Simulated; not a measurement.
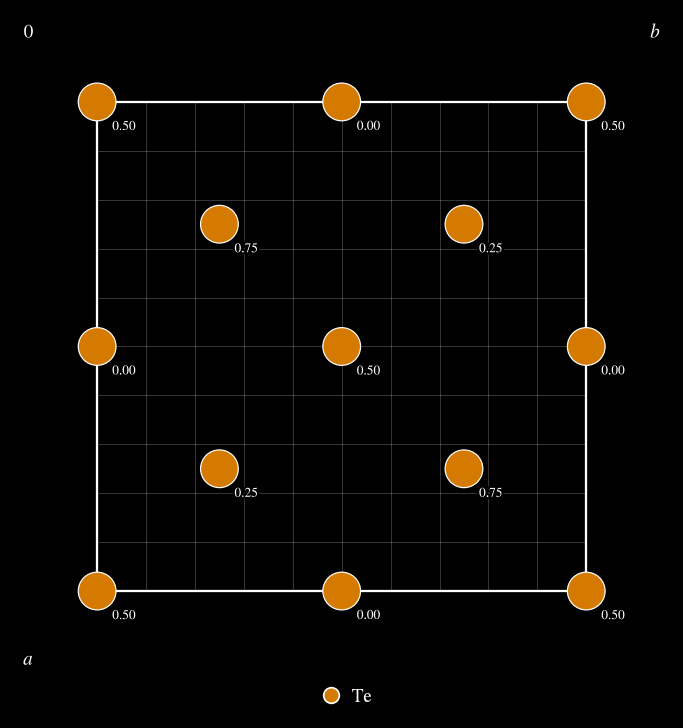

Plan of a unit cell projected along c (a down the page, b across); the numbers are heights as fractions of c, and atoms on the cell's edges are repeated. The grid marks tenths of a and b. Source: coordinates from a relaxation with the program, DFT, RPBE, plane waves (420 eV) with PAW, scalar-relativistic; the starting structure was generated, so it need not be a known form of this composition. Geometry calculated from the standardised cell; symmetry tolerance 0.002 Å.

a = 7.276 Å, b = 7.276 Å, c = 7.276 Å, α = 90.00°, β = 90.00°, γ = 90.00°.

**What does the cell contain?**

8 Te: Te, Z = 8.

**Which space group?**

Fd-3m (No. 227, origin choice 1), face-centred cubic.

**Give the independent sites, coordinates to two places.**

```csv
atom,site,symmetry,x,y,z
Te,8b,-43m,0.75,0.75,0.75
```

Timing: the RPBE relaxation behind this (2 atoms in its input) took 8.7 s (wall time) on 2 threads of Intel Xeon Platinum 8259CL (Skylake/Cascade Lake). The host was shared, so the time is rough. The program was a development build.
